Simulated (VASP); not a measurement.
## Two runs on Ge

System: Ge (P6₃/mmc, 4 atoms in the cell).
Method of the first run: DFT, PBE, plane waves, PAW (VASP 6.6.1).

The structure was built on a prototype by a generator. The geometry comes from this level: r2SCAN (a point of a series of strains). 

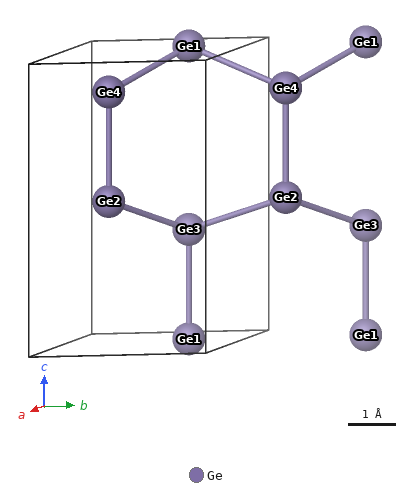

**Figure 1.** The input geometry (ball-and-stick view of the cell of the calculation, repeated 1 × 2 × 1, seen slightly off an axis; atoms are numbered from 1 in the order of the input).

**INCAR, the first run**
```
ENCUT = 520.000000
SIGMA = 0.020000
EDIFF = 1.00e-07
GGA = PE
PREC = Accurate
IBRION = -1
ISIF = 2
ISMEAR = -1
NBANDS = 36
NELM = 120
NSW = 0
LASPH = .TRUE.
LCHARG = .FALSE.
LWAVE = .FALSE.
LREAL = .FALSE.
```

**KPOINTS, the first run**
```
KPOINTS created by Atomic Simulation Environment
0
Gamma
12 12 4
0 0 0
```

**KPOINTS_OPT, the first run**
```
special points
6
Reciprocal
0.0000000000 0.0000000000 0.0000000000 1
0.5000000000 0.0000000000 0.0000000000 1
0.3333333333 0.3333333333 0.0000000000 1
0.0000000000 0.0000000000 0.5000000000 1
0.5000000000 0.0000000000 0.5000000000 1
0.3333333333 0.3333333333 0.5000000000 1
```

**POSCAR, the first run**
```
Ge
 1.0000000000000000
     3.8377106026935981   -0.0000000000288675    0.0000000000000000
    -1.9188553013217990    3.3235548743199783    0.0000000000000000
     0.0000000000000000    0.0000000000000000    6.3291067346999998
 Ge
   4
Cartesian
  0.0000000000166667  2.2157032495370297  0.0040600172672679
  1.9188553013551324  1.1078516247540811  3.1686133846172675
  0.0000000000166667  2.2157032495370297  2.3693550082452322
  1.9188553013551324  1.1078516247540811  5.5339083755952316
```

Command:
```bash
mpirun -np 1 vasp_std
```

Hardware: 1 CPU thread, shared host.

**OSZICAR and lines of OUTCAR (the first run)**
```
N       E                     dE             d eps       ncg     rms          rms(c)
DAV:   1     0.488089117774E+03    0.48809E+03   -0.27946E+04  4776   0.448E+03
DAV:   2     0.657388470593E+02   -0.42235E+03   -0.41122E+03  4104   0.788E+02
DAV:   3    -0.133130837403E+02   -0.79052E+02   -0.77931E+02  4428   0.205E+02
DAV:   4    -0.176022134810E+02   -0.42891E+01   -0.42697E+01  4804   0.566E+01
DAV:   5    -0.176878440366E+02   -0.85631E-01   -0.85585E-01  4624   0.872E+00    0.531E+00
DAV:   6    -0.175125324030E+02    0.17531E+00   -0.78085E-02  4544   0.180E+00    0.313E+00
DAV:   7    -0.174221646048E+02    0.90368E-01   -0.14351E-01  4496   0.233E+00    0.210E-01
[...]
DAV:   1     0.434948914135E+04   -0.97908E+04      508
DAV:   2     0.181798328378E+04   -0.25315E+04      432
DAV:   3     0.135580137389E+04   -0.46218E+03      472
DAV:   4     0.133155828470E+04   -0.24243E+02      512
DAV:   5     0.133109085425E+04   -0.46743E+00      476
DAV:   6     0.133107817092E+04   -0.12683E-01      512
DAV:   7     0.133107764182E+04   -0.52910E-03      496
DAV:   8     0.133107761324E+04   -0.28572E-04      560
DAV:   9     0.133107761198E+04   -0.12607E-05      456
DAV:  10     0.133107761192E+04   -0.58691E-07      324
[... from OUTCAR:]
   NELECT =      56.0000    total number of electrons
 E-fermi :   6.4655
  free  energy   TOTEN  =       -17.4264454524 eV
  energy  without entropy=      -17.4263933321  energy(sigma->0) =      -17.42641939
```

The input of the second run differs as follows (lines with − go, lines with + come):
```diff
-LCHARG = .FALSE.
+LCHARG = .TRUE.
+LELF = .TRUE.
-     3.8377106026935981   -0.0000000000288675    0.0000000000000000
-    -1.9188553013217990    3.3235548743199783    0.0000000000000000
-     0.0000000000000000    0.0000000000000000    6.3291067346999998
+     4.1575198195937091    0.0000000000000000    0.0000000000000000
+    -2.0787599097968545    3.6005177805054482    0.0000000000000000
+     0.0000000000000000    0.0000000000000000    6.8565322960000001
-  0.0000000000166667  2.2157032495370297  0.0040600172672679
-  1.9188553013551324  1.1078516247540811  3.1686133846172675
-  0.0000000000166667  2.2157032495370297  2.3693550082452322
-  1.9188553013551324  1.1078516247540811  5.5339083755952316
+ -0.0000000000000001  2.4003451870036314  0.0013503910312898
+  2.0787599097968545  1.2001725935018157  3.4296165390312900
+ -0.0000000000000001  2.4003451870036314  2.5698492199687095
+  2.0787599097968545  1.2001725935018157  5.9981153679687109
```

Predict how the results change.

With the same functional and potentials, the second run lies 122.7 meV per atom lower. The gap of 0.10 eV on the mesh closes. The pressure goes from 14.69 to −3.65 GPa. The volume per atom goes from 20.18 to 25.66 Å³. The SCF takes 14 iterations against 13.

**OSZICAR and lines of OUTCAR (the second run)**
```
N       E                     dE             d eps       ncg     rms          rms(c)
DAV:   1     0.511200136434E+03    0.51120E+03   -0.28366E+04  4676   0.413E+03
DAV:   2     0.707415363809E+02   -0.44046E+03   -0.42940E+03  4104   0.831E+02
DAV:   3    -0.132113409098E+02   -0.83953E+02   -0.82803E+02  4532   0.208E+02
DAV:   4    -0.179243946072E+02   -0.47131E+01   -0.46968E+01  4796   0.570E+01
DAV:   5    -0.180259148213E+02   -0.10152E+00   -0.10149E+00  4604   0.941E+00    0.384E+00
DAV:   6    -0.179544046997E+02    0.71510E-01   -0.59062E-02  4716   0.216E+00    0.227E+00
DAV:   7    -0.179130076556E+02    0.41397E-01   -0.72686E-02  4440   0.208E+00    0.181E-01
[...]
DAV:   1     0.298429314688E+04   -0.10112E+05      648
DAV:   2    -0.523856212802E+03   -0.35081E+04      576
DAV:   3    -0.120658453398E+04   -0.68273E+03      668
DAV:   4    -0.124630846969E+04   -0.39724E+02      664
DAV:   5    -0.124724810185E+04   -0.93963E+00      652
DAV:   6    -0.124727521777E+04   -0.27116E-01      704
DAV:   7    -0.124727618820E+04   -0.97043E-03      652
DAV:   8    -0.124727624132E+04   -0.53117E-04      792
DAV:   9    -0.124727624270E+04   -0.13855E-05      576
DAV:  10    -0.124727624274E+04   -0.40101E-07      436
[... from OUTCAR:]
   NELECT =      56.0000    total number of electrons
 E-fermi :   3.8593
  free  energy   TOTEN  =       -17.9171833944 eV
  energy  without entropy=      -17.9169098402  energy(sigma->0) =      -17.91704662
```

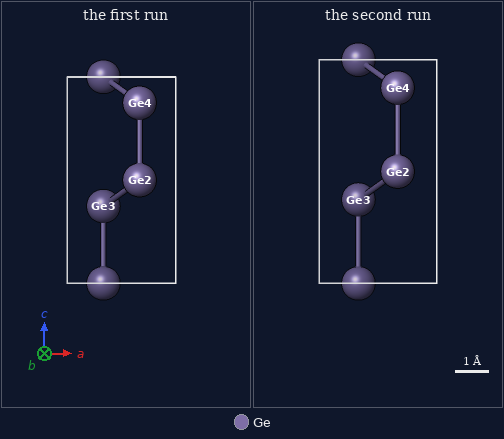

**Figure 2.** The two input geometries at one scale (ball-and-stick view of the cell of the calculation, along the b axis). No atom moves by more than 0.005 Å relative to the cell. The volume changes by +27.1 %, with a = b 3.838 → 4.158 Å (+8.3 %), c 6.329 → 6.857 Å (+8.3 %). Among the contacts that change: Ge–Ge 2.365 → 2.568 Å.

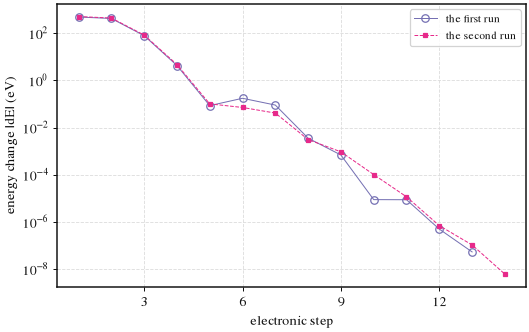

**Figure 3.** Convergence of the two runs: energy change |dE| against the electronic step. The first run takes 13 steps in all, and the second run takes 14.

**The two runs side by side**

| quantity | the first run | the second run |
| --- | --- | --- |
| outcome | converged | converged |
| free energy per atom (eV) | −4.3566 | −4.4793 |
| gap on the mesh (eV) | 0.10 | 0.00 |
| pressure (GPa) | 14.69 | −3.65 |
| volume per atom (Å³) | 20.18 | 25.66 |
| largest force (eV/Å) | 0.002 | 0.002 |
| SCF iterations | 13 | 14 |
| irreducible k-points | 57 | 57 |

For the first run: The cell is under a pressure of 14.7 GPa at this level, so it is not at its equilibrium volume.

Cost: of two timed runs behind this (PBE single point; inputs of 4 atoms), the shorter needed 2.7 min of wall time and the longer 3.3 min, on one MPI rank of Intel Xeon Platinum 8488C. The machines were shared, so the times are rough.
